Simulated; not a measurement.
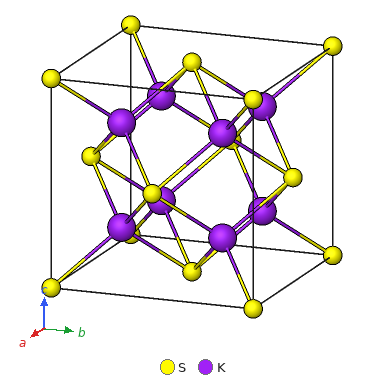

System: K₂S, space group Fm-3m (No. 225) (cell built by us, not taken from a database). The picture shows the conventional cell.

Starting cell:
```
S K
1.0
     0.00000    3.64510    3.64510
     3.64510    0.00000    3.64510
     3.64510    3.64510    0.00000
S K
1 2
Direct
  0.00000 0.00000 0.00000
  0.25000 0.25000 0.25000
  0.75000 0.75000 0.75000
```

Calculation: optical phonons of an insulator on the approach to the zone centre along x, y and z with the field of polar modes, imaginary frequencies are negative; plane waves with PAW datasets. Level: LDA, no spin polarisation.

wave cutoff 420 eV; k mesh 6×6×6; occupations fixed; pressure −0.9 GPa.

Describe the result: the polar optical modes, transverse and longitudinal, approaching the zone centre along x.

The transverse (TO, twofold) lines lie at 167.0 and the longitudinal (LO) ones at 230.6 cm⁻¹, the same along x, y and z by the cubic symmetry.

```
at  frequency (cm⁻¹)  degeneracy  dipole strength ((D/Å)²/amu)
 x             126.5           3                             0
 x             167.0           2                          7.42
 x             230.6           1                          3.71
```

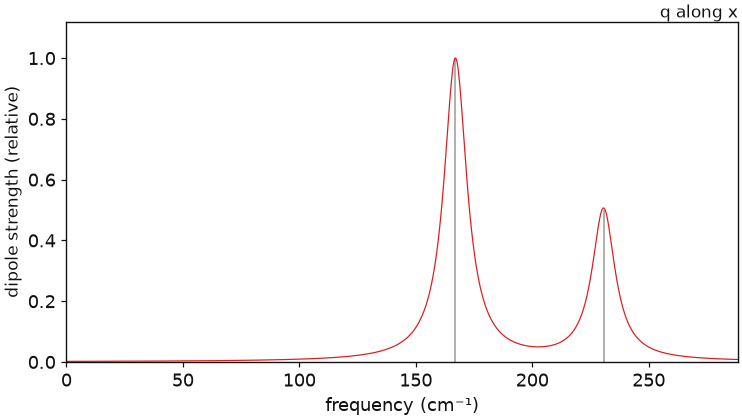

Lines are broadened by Lorentzians of 12 cm⁻¹ full width; the spectrum is scaled to its strongest line.

Timing: the LDA phonon run behind this took 2 min (wall time) on one thread (processor not recorded). Launch command: `dft run input.yaml --threads 1 --pin off --max-ram 1228MiB --backend cpu --events-out ev --progress --plain --runs-dir out`. The program was a development build.
